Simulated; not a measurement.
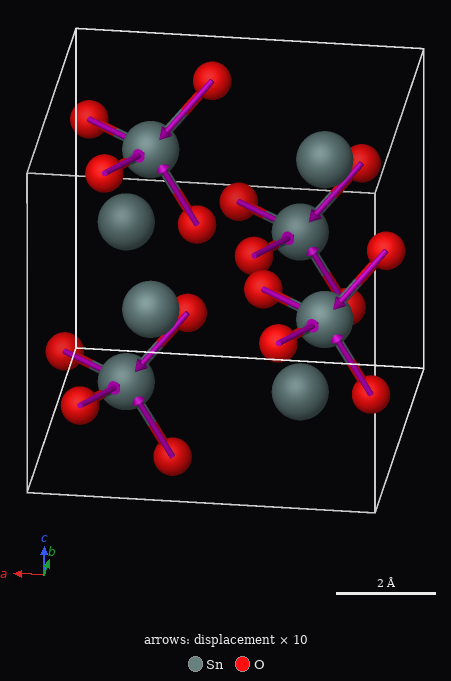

This is a relaxation of a crystal of SnO2 (a generated structure, set up in F-43m) (coarse preliminary run). The starting structure is drawn; purple arrows show the displacements (the part carried along by the change of the cell is left out), 10 times their true length.

The picture is a ball-and-stick view of the conventional cell (4 times the calculation's cell), seen from a free direction. Lengths and directions refer to the drawn axes.

All numbers below come from DFT PBE, scalar-relativistic, plane waves, PAW. Settings: plane-wave cutoff 420 eV; k-point mesh 4 × 4 × 4; occupations gaussian; smearing width 0.1 eV; no spin polarisation; cell and atoms relaxed; force threshold 0.04 eV/Å; at most 70 steps.

Q: Atoms of which element are displaced furthest, and by how much?

A: Oxygen: up to 0.17 Å, against 0.00 Å for tin.

Q: What happened in the run?

A: The largest moves relative to the cell, 0.17 Å, are those of O atoms. Sn stays in place. The volume changes by +33.3 %, with a = b = c 7.149 → 7.868 Å (+10.1 %). Some distances before and after: O–Sn 1.917 → 1.944 Å. The space group stays F-43m (No. 216). The energy falls by 448 meV per atom in 6 accepted moves (8 points after the start). The largest force component goes from 2.4 to 0.003 eV/Å. Pressure: 25.36 GPa at the start and 0.02 GPa at the end. At 2 points the geometry stayed and the basis and grid were re-selected for the new cell (energy shift of 43.2 meV per atom at most each time). Cost: 27 s on 1 thread of Arm Neoverse V1 (shared host), peak memory 0.34 GiB.

Limits of the set-up: without a dispersion correction the spacing of layers or molecules that only dispersion holds together is unreliable.
